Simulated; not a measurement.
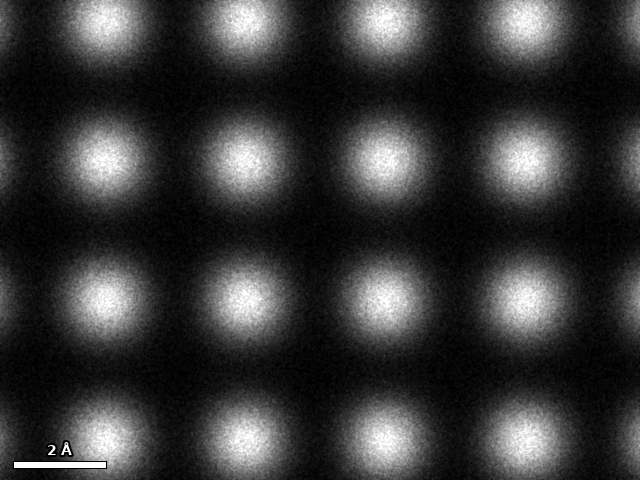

HAADF-like image of Sb (Pm-3m, No. 221). Simulated incoherent Z contrast: every atom adds Z^1.7 spread by a probe of 1.30 Å full width; channelling and multiple scattering are left out. The probe carries 15 % of its weight in a tail 2.5 times as wide. Shot noise was added. Structure used: the end point of a relaxation with DFT PBEsol, scalar-relativistic, plane waves, PAW; the starting structure was generated, so it need not be a known form of this composition.

Space group Pm-3m (No. 221). a = 3.062 Å, b = 3.062 Å, c = 3.062 Å, α = 90.00°, β = 90.00°, γ = 90.00°
```csv
atom,site,symmetry,x,y,z
Sb,1a,m-3m,0.0000,0.0000,0.0000
```

### Along which zone axis is the crystal seen: [001], [210], [211] or [221]? (Directions equivalent by symmetry count as one.)

[001]. The projected cells are 3.06 × 3.06 Å, 90° for [001]; 1.37 × 3.06 Å, 90° for [210]; 1.77 × 2.17 Å, 90° for [211]; 1.44 × 2.28 Å, 108° for [221], and the image repeats as the [001] one does.

The PBEsol cell relaxation behind this took 1.8 min of wall time on one thread (processor not recorded). The program was a development build.
